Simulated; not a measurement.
## LuP: geometry relaxation (part 3 of 3)

LuP (P1, 8 atoms in the cell); DFT, PBEsol, plane waves, PAW, no spin polarisation; cutoff 420 eV, 4×4×4 k-mesh, Fermi–Dirac smearing of 0.05 eV. The structure was built on a prototype by a generator.

Geometry of the input (Å; fractional positions):
```
9.2654  -0.0399  -0.0423
-2.3336  4.0192  0.0159
-0.0247  0.0071  5.3728
Lu 0.1453  0.6529  -0.0411
Lu 0.3246  0.2868  0.4310
P  0.1932  0.6480  0.4597
P  0.3137  0.3269  0.8991
Lu 0.6566  0.6261  -0.0568
Lu 0.8182  0.3505  0.4772
P  0.6804  0.6978  0.4313
P  0.8117  0.2503  0.9737
```

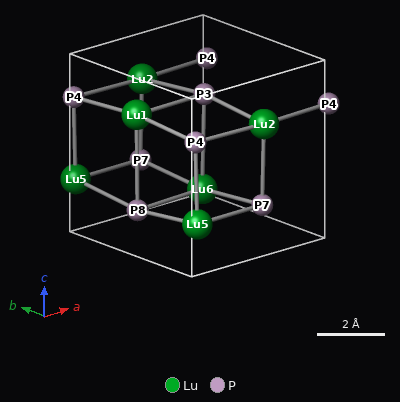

Figure 1. The geometry at step 8 of the log (ball-and-stick view of the reduced cell, seen at an oblique angle; atoms are numbered from 1 in the order of the input).

**File v_z.tsv, continued**
```
2.585236	-5.195746e0	-1.884340e1
2.721301	-3.011766e0	-1.614225e1
2.857366	1.897627e-1	-1.219691e1
2.993431	3.913265e0	-7.615506e0
3.129496	7.531530e0	-3.095536e0
3.265561	1.047894e1	6.921062e-1
3.401626	1.249636e1	3.390930e0
3.537691	1.371367e1	5.001704e0
3.673756	1.435860e1	5.821716e0
3.809821	1.452775e1	6.050958e0
3.945886	1.423905e1	5.666720e0
4.081952	1.346040e1	4.675918e0
4.218017	1.206080e1	2.801650e0
4.354082	9.801688e0	-1.915851e-1
4.490147	6.639242e0	-4.220241e0
4.626212	2.932715e0	-8.825296e0
4.762277	-7.130402e-1	-1.330732e1
4.898342	-3.690486e0	-1.698089e1
5.034407	-5.555726e0	-1.929022e1
5.170472	-6.076154e0	-1.993859e1
5.306537	-5.195974e0	-1.884368e1
```

**Trajectory as extended XYZ (Å, eV, eV/Å), 14 frames, from step=1 to step=14**
```
8
Lattice="9.2654 -0.0399 -0.0423 -2.3336 4.0192 0.0159 -0.0247 0.0071 5.3728" Properties=species:S:1:pos:R:3:forces:R:3 step=1 energy=-61415.32516 pressure_GPa=1.12
Lu   -0.1768    2.6181   -0.2163    0.7709  -0.0181  -0.1479
Lu    2.3274    1.1427    2.3064    0.8227   0.5054  -0.9120
P     0.2667    2.6001    2.4719   -2.0773  -0.0696  -0.4624
P     2.1216    1.3076    4.8224    0.4831  -0.2363   1.9342
Lu    4.6236    2.4898   -0.3228   -0.2802  -0.8792  -0.2024
Lu    6.7514    1.3795    2.5346    1.6618  -0.6423  -0.4812
P     4.6655    2.7803    2.2996   -1.0021  -0.5676   0.6345
P     6.9130    0.9805    5.2011   -0.3788   1.9077  -0.3628
8
Lattice="9.1772 -0.1084 -0.0432 -2.3410 4.0487 0.0255 -0.0249 0.0199 5.3927" Properties=species:S:1:pos:R:3:forces:R:3 step=2 energy=-61416.37845 pressure_GPa=0.30
Lu   -0.1073    2.6230   -0.2369    0.2793  -0.0511  -0.2517
Lu    2.3081    1.1989    2.3127   -0.1446   0.2174   0.1228
P     0.0598    2.6021    2.4331   -0.4909  -0.0149  -0.0171
P     2.1506    1.2737    4.9840    0.1303  -0.2385   0.4740
Lu    4.5287    2.4641   -0.3108    0.2159   0.2476  -0.0114
Lu    6.8115    1.2825    2.4827    0.2649  -0.3724  -0.2794
P     4.5587    2.6633    2.3696   -0.1405  -0.2875   0.2115
P     6.8058    1.0803    5.1673   -0.1145   0.4995  -0.2486
8
Lattice="8.9294 -0.4834 -0.0169 -2.4404 4.2562 0.0034 -0.0093 0.0003 5.4032" Properties=species:S:1:pos:R:3:forces:R:3 step=3 energy=-61416.58165 pressure_GPa=-0.52
Lu   -0.1004    2.7282   -0.2887    0.0877  -0.0148  -0.0562
Lu    2.0818    1.1352    2.3916   -0.0622   0.0425   0.0653
P    -0.0788    2.7300    2.4053    0.0819   0.0330   0.0634
P     2.0490    1.1372    5.0978   -0.0354  -0.0442   0.0096
Lu    4.3826    2.4523   -0.2995    0.0351   0.0936   0.0814
Lu    6.5525    0.9001    2.4193   -0.0785  -0.0990  -0.0564
P     4.3913    2.4865    2.4124    0.0440  -0.0122  -0.0651
P     6.5344    0.8658    5.1198   -0.0727   0.0011  -0.0420
8
Lattice="8.7429 -0.7253 0.0022 -2.4979 4.3508 -0.0013 0.0020 0.0012 5.3959" Properties=species:S:1:pos:R:3:forces:R:3 step=4 energy=-61416.62339 pressure_GPa=-0.45
Lu   -0.1115    2.7603   -0.2944    0.0391   0.0440   0.0475
Lu    1.9600    1.0768    2.4210   -0.0627  -0.0643   0.0019
P    -0.1090    2.7841    2.4079    0.1374   0.0003   0.0002
P     1.9508    1.0498    5.1254   -0.0858   0.0100  -0.0855
Lu    4.2535    2.3992   -0.2862    0.0715   0.0260   0.0148
Lu    6.3491    0.6842    2.3985   -0.1134   0.0335   0.0488
P     4.2806    2.3919    2.4171    0.0725   0.0791  -0.0506
P     6.3231    0.7013    5.0996   -0.0585  -0.1287   0.0231
8
Lattice="8.4683 -1.0567 0.0023 -2.5719 4.4867 -0.0014 0.0026 0.0021 5.3968" Properties=species:S:1:pos:R:3:forces:R:3 step=5 energy=-61416.74810 pressure_GPa=-0.94
Lu   -0.1399    2.8276   -0.3032    0.1527   0.1207   0.1012
Lu    1.7859    0.9891    2.4303   -0.2087  -0.1710   0.0196
P    -0.1668    2.8564    2.4036    0.3877   0.0529   0.0079
P     1.7938    0.9494    5.1441   -0.2707  -0.0182  -0.1945
Lu    4.0757    2.3052   -0.2848    0.2202   0.0994   0.0367
Lu    6.0546    0.4052    2.3862   -0.3254   0.0154   0.0985
P     4.1020    2.2750    2.4252    0.2378   0.2158  -0.1125
P     6.0263    0.4579    5.0909   -0.1936  -0.3149   0.0432
8
Lattice="8.1968 -1.3758 0.0017 -2.6414 4.6175 -0.0010 0.0028 0.0034 5.4032" Properties=species:S:1:pos:R:3:forces:R:3 step=6 energy=-61417.01275 pressure_GPa=-1.92
Lu   -0.1649    2.8920   -0.3106    0.3517   0.2586   0.1487
Lu    1.6159    0.9095    2.4437   -0.4432  -0.3405   0.0350
P    -0.2224    2.9330    2.4033    0.7029   0.1153   0.0101
P     1.6379    0.8487    5.1694   -0.5353  -0.0782  -0.3063
Lu    3.8942    2.2150   -0.2846    0.4957   0.2107   0.0573
Lu    5.7697    0.1312    2.3743   -0.6183  -0.0425   0.1531
P     3.9303    2.1585    2.4338    0.4565   0.4218  -0.1616
P     5.7342    0.2263    5.0855   -0.4102  -0.5451   0.0638
8
Lattice="7.8986 -1.6451 -0.0053 -2.6828 4.6929 0.0059 -0.0007 0.0109 5.4070" Properties=species:S:1:pos:R:3:forces:R:3 step=7 energy=-61417.61094 pressure_GPa=-2.18
Lu   -0.1771    2.9370   -0.3050    0.5693   0.3883   0.1315
Lu    1.4531    0.8181    2.4424   -0.7315  -0.4982   0.0653
P    -0.2476    2.9719    2.4088    0.9511   0.2442   0.0058
P     1.4645    0.7631    5.1728   -0.7460  -0.2401  -0.3257
Lu    3.7143    2.1060   -0.2853    0.8124   0.4048   0.0579
Lu    5.4565   -0.0956    2.3730   -0.8749  -0.1886   0.1642
P     3.7532    2.0626    2.4331    0.7074   0.5642  -0.1427
P     5.4306    0.0051    5.0867   -0.6876  -0.6745   0.0436
8
Lattice="7.5985 -1.9039 -0.0093 -2.7192 4.7572 0.0085 -0.0023 0.0138 5.4136" Properties=species:S:1:pos:R:3:forces:R:3 step=8 energy=-61418.41211 pressure_GPa=-1.65
Lu   -0.1902    2.9725   -0.3032    0.6306   0.4279   0.1171
Lu    1.2942    0.7255    2.4440   -0.8804  -0.6103   0.0753
P    -0.2700    3.0024    2.4121    1.0863   0.2998  -0.0023
P     1.2995    0.6716    5.1780   -0.8468  -0.3134  -0.3320
Lu    3.5348    2.0015   -0.2848    0.9988   0.5072   0.0525
Lu    5.1454   -0.3182    2.3737   -1.0087  -0.2407   0.1784
P     3.5795    1.9633    2.4342    0.8342   0.6540  -0.1202
P     5.1253   -0.2136    5.0908   -0.8141  -0.7245   0.0312
8
Lattice="7.2698 -2.0898 -0.0162 -2.7171 4.7255 0.0148 -0.0054 0.0202 5.4482" Properties=species:S:1:pos:R:3:forces:R:3 step=9 energy=-61418.84972 pressure_GPa=3.42
Lu   -0.1695    2.9788   -0.2904   -0.4755  -0.3227  -0.0218
Lu    1.1280    0.5750    2.4411    0.0842   0.1040   0.0555
P    -0.2254    2.9455    2.4246    0.0358   0.0078   0.0946
P     1.1026    0.5896    5.1813    0.3187   0.1378  -0.1553
Lu    3.4166    1.8812   -0.2807   -0.1675   0.0240  -0.0310
Lu    4.7669   -0.4683    2.4122    0.0507   0.1036   0.0295
P     3.4138    1.9102    2.4455   -0.0859  -0.1397  -0.0410
P     4.7863   -0.4392    5.1318    0.2394   0.0852   0.0696
8
Lattice="7.4386 -1.9859 -0.0011 -2.7147 4.7096 -0.0026 0.0029 0.0017 5.4434" Properties=species:S:1:pos:R:3:forces:R:3 step=10 energy=-61419.02516 pressure_GPa=-0.19
Lu   -0.1704    2.9560   -0.2914   -0.0249   0.0031  -0.0115
Lu    1.1840    0.6001    2.4301    0.0100  -0.0039   0.0057
P    -0.1729    2.9531    2.4287   -0.0079   0.0197   0.0126
P     1.1835    0.6019    5.1521    0.0242  -0.0082   0.0000
Lu    3.5438    1.9631   -0.2909    0.0099  -0.0204  -0.0166
Lu    4.9009   -0.3921    2.4301    0.0144   0.0076   0.0109
P     3.5462    1.9649    2.4288   -0.0051  -0.0176   0.0124
P     4.9086   -0.3914    5.1535   -0.0206   0.0198  -0.0135
8
Lattice="7.4307 -1.9895 -0.0022 -2.7143 4.7084 -0.0014 0.0023 0.0030 5.4420" Properties=species:S:1:pos:R:3:forces:R:3 step=11 energy=-61419.02584 pressure_GPa=0.01
Lu   -0.1757    2.9532   -0.2912   -0.0013   0.0000  -0.0007
Lu    1.1824    0.6004    2.4303    0.0003  -0.0001   0.0010
P    -0.1748    2.9546    2.4297    0.0004   0.0003   0.0007
P     1.1835    0.6019    5.1514    0.0007   0.0004  -0.0007
Lu    3.5395    1.9584   -0.2923    0.0000  -0.0004  -0.0008
Lu    4.8977   -0.3943    2.4293    0.0004   0.0005   0.0007
P     3.5406    1.9599    2.4286   -0.0003  -0.0003   0.0004
P     4.8990   -0.3927    5.1503   -0.0001  -0.0004  -0.0006
8
Lattice="7.4307 -1.9895 -0.0022 -2.7143 4.7084 -0.0014 0.0023 0.0030 5.4420" Properties=species:S:1:pos:R:3:forces:R:3 step=12 energy=-61419.04257 pressure_GPa=0.12
Lu   -0.1757    2.9532   -0.2912   -0.0009  -0.0001  -0.0005
Lu    1.1824    0.6004    2.4303    0.0003   0.0001   0.0008
P    -0.1748    2.9546    2.4297    0.0005   0.0003   0.0007
P     1.1835    0.6019    5.1514    0.0007   0.0005  -0.0006
Lu    3.5395    1.9584   -0.2923   -0.0003  -0.0003  -0.0005
Lu    4.8977   -0.3943    2.4293    0.0002   0.0003   0.0005
P     3.5406    1.9599    2.4286   -0.0004  -0.0003   0.0003
P     4.8990   -0.3927    5.1503   -0.0002  -0.0005  -0.0006
8
Lattice="7.4333 -1.9967 -0.0021 -2.7180 4.7149 -0.0014 0.0023 0.0030 5.4426" Properties=species:S:1:pos:R:3:forces:R:3 step=13 energy=-61419.04275 pressure_GPa=-0.00
Lu   -0.1780    2.9562   -0.2913   -0.0001   0.0001  -0.0001
Lu    1.1822    0.6002    2.4307    0.0002   0.0000   0.0002
P    -0.1768    2.9576    2.4300    0.0001   0.0002   0.0002
P     1.1833    0.6017    5.1521    0.0003   0.0000  -0.0004
Lu    3.5387    1.9578   -0.2923   -0.0003  -0.0002  -0.0001
Lu    4.8988   -0.3981    2.4296   -0.0001   0.0001   0.0002
P     3.5398    1.9593    2.4290    0.0000  -0.0002   0.0000
P     4.9000   -0.3966    5.1509    0.0000   0.0000   0.0000
8
Lattice="7.4333 -1.9967 -0.0021 -2.7180 4.7149 -0.0014 0.0023 0.0030 5.4426" Properties=species:S:1:pos:R:3:forces:R:3 step=14 energy=-61419.04285 pressure_GPa=-0.00
Lu   -0.1780    2.9562   -0.2913   -0.0001   0.0001  -0.0001
Lu    1.1822    0.6002    2.4307    0.0002   0.0000   0.0002
P    -0.1768    2.9576    2.4300    0.0001   0.0002   0.0002
P     1.1833    0.6017    5.1521    0.0003   0.0000  -0.0004
Lu    3.5387    1.9578   -0.2923   -0.0003  -0.0002  -0.0001
Lu    4.8988   -0.3981    2.4296   -0.0001   0.0001   0.0002
P     3.5398    1.9593    2.4290    0.0000  -0.0002   0.0000
P     4.9000   -0.3966    5.1509    0.0000   0.0000   0.0000
```

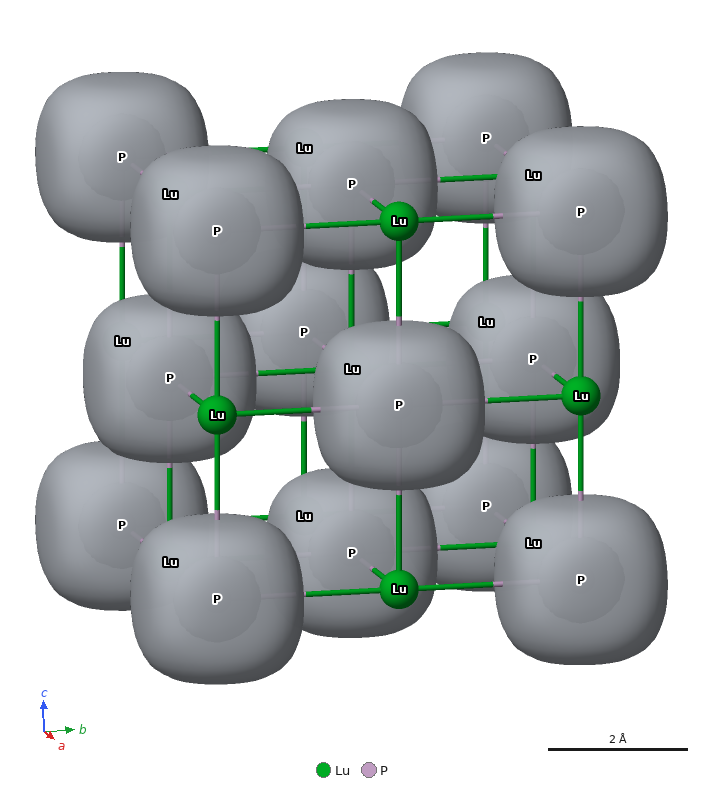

Figure 2. Isosurface of the electron localisation function at 0.65 (grey), seen slightly off an axis. Only the valence region is drawn (cores and ρ < 0.01 e/Å³ removed). Sticks mark near contacts. The outline is the cell set on symmetry axes. Profiles from the grid: Lu–P (2.72 Å): the ELF is about 0.30 at the midpoint. In a PAW calculation such maps are meaningful between the atoms, not at the nuclei.

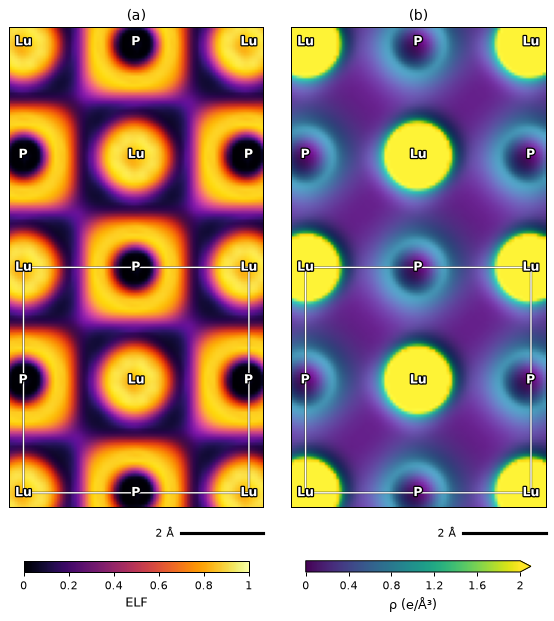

Figure 3. (a) electron localisation function; (b) valence electron density on the (100) plane of the conventional cell. The section cuts through Lu and P sites. Lu–P (2.72 Å): the density is about 0.31 e/Å³ at the midpoint; the ELF is about 0.30 at the midpoint. Away from the nuclei the density in this plane falls to 0.11 e/Å³ at its lowest. The strong features right at Lu lie inside the PAW spheres (semicore, d or f shells) and say nothing about bonding.

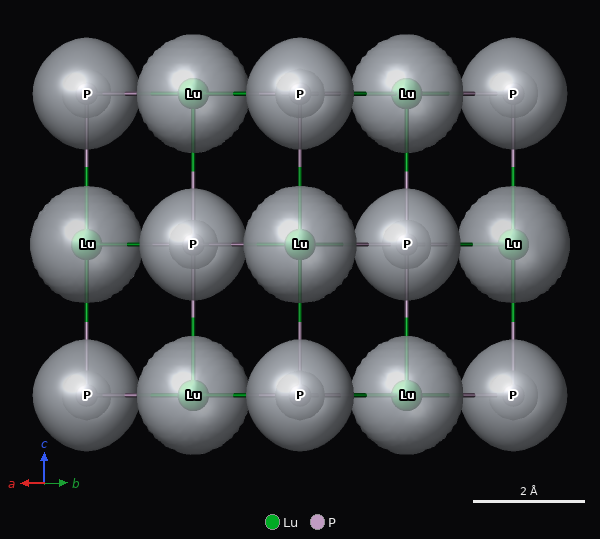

Figure 4. Isosurface of the valence charge density (pseudo) at 0.5 e/Å³ (grey), seen along [110]. Sticks mark near contacts. The outline is the cell set on symmetry axes. At this value the density breaks into separate islands; it holds about 80 % of the electrons treated as valence. It is pinched off along the Lu–P (2.72 Å) contacts. On the grid the lowest density along these lines, outside the cores, is 0.31 e/Å³ (Lu–P, 2.72 Å).

**Results in brief**

```csv
quantity,value
outcome,converged
space group (tolerance 0.01 Å),P1 (1) → Fm-3m (225)
electrons treated,120
free energy,−61419.0429 eV
Fermi energy,13.019 eV
band gap,none (metallic)
pressure,0.00 GPa
final volume,161.21 Å³
largest force (length of the vector) at the end,under 0.001 eV/Å
final cell,"a = 7.697 Å, b = 5.442 Å, c = 5.443 Å, α = 90.00°, β = 90.00°, γ = 135.00°"
wall time,17 min (CPU time 35 min)
peak memory,0.81 GiB
```

Hardware used: 2 threads of Arm Neoverse N1. The host was shared, and the program was a development build.
